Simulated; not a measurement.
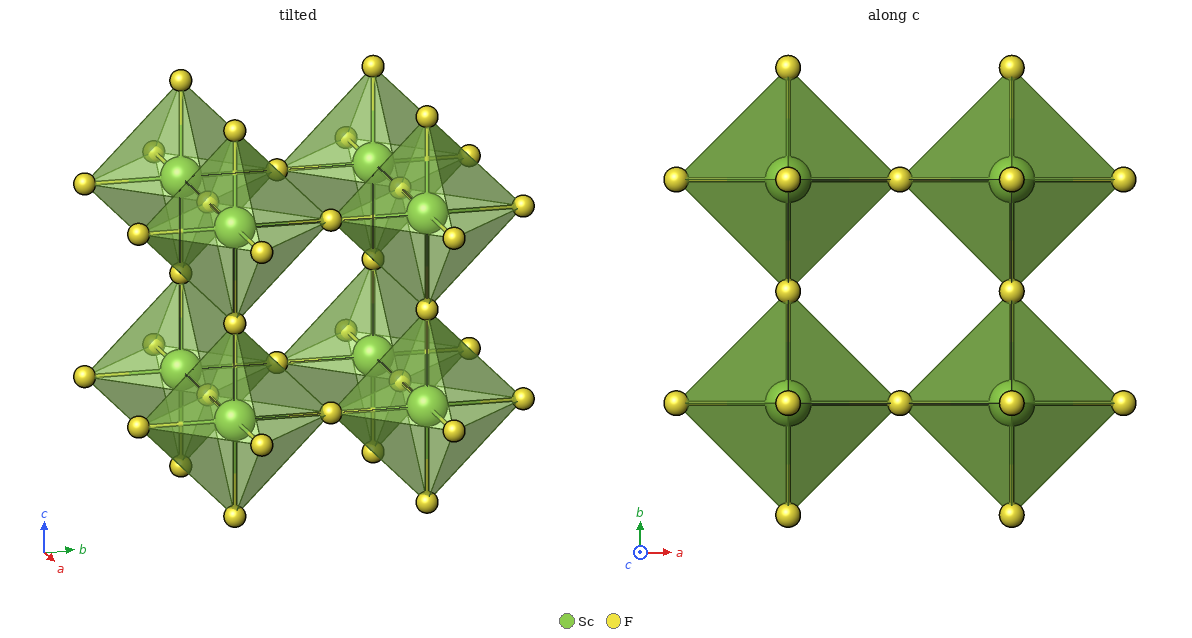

An orthographic polyhedral view of the structure, slightly off an axis and along the c axis. Lines trace the edges of the conventional unit cell. Some neighbours outside the box are added.

ScF3, ReO₃ type, space group Pm-3m (No. 221), a = 4.063 Å, b = 4.063 Å, c = 4.063 Å, α = 90.00°, β = 90.00°, γ = 90.00°. Provenance: a structure based on an entry of the Crystallography Open Database. Earlier steps of the study, as a rule a relaxation of our own, may have changed the cell and positions, so they can lie some per cent off the listed ones. The program was used for an electronic-structure calculation on it.

This one geometry was computed with an electronic-structure code (DFT, plane waves, PAW) at three levels of theory: PBE, HSE06 and r2SCAN.

Q: Which level gives the highest pressure at this volume, and what does that say about its equilibrium volume?

A: Highest: PBE (0.0 GPa), which points to the largest equilibrium volume. Lowest, with the smallest volume: HSE06 (-2.0 GPa) and r2SCAN (-2.2 GPa). Levels within 0.5 GPa of each other can't be told apart.

Q: How does the band gap change with the level of theory?

A: PBE: a gap of 6.15 eV, indirect; r2SCAN: a gap of 6.85 eV, indirect; HSE06: a gap of 8.66 eV, indirect.

Q: Collect the results in a table.

A:
| level | cutoff (eV) | k-mesh of the run's cell | gap (eV) | pressure (GPa) |
| --- | --- | --- | --- | --- |
| PBE | 420 | 6×6×6 | 6.15 | 0.0 |
| HSE06 | 420 | 4×4×4 | 8.66 | -2.0 |
| r2SCAN | 500 | 6×6×6 | 6.85 | -2.2 |

Gaps are taken on the k-mesh, the band path or extra points of each run.

Wall time of the runs with 4 atoms in the input: PBE single point, 47 s; r2SCAN single point, 64 s; HSE06 single point, 6.7 min. They ran on one thread of Arm Neoverse N1. Launch command: `dft run input.yaml --threads 1 --pin off --max-ram 2560MiB --backend cpu --events-out ev --progress --plain --runs-dir out`. The times give a sense of scale, and aren't a controlled comparison. The hosts were shared, so the times are rough. The program was a development build.
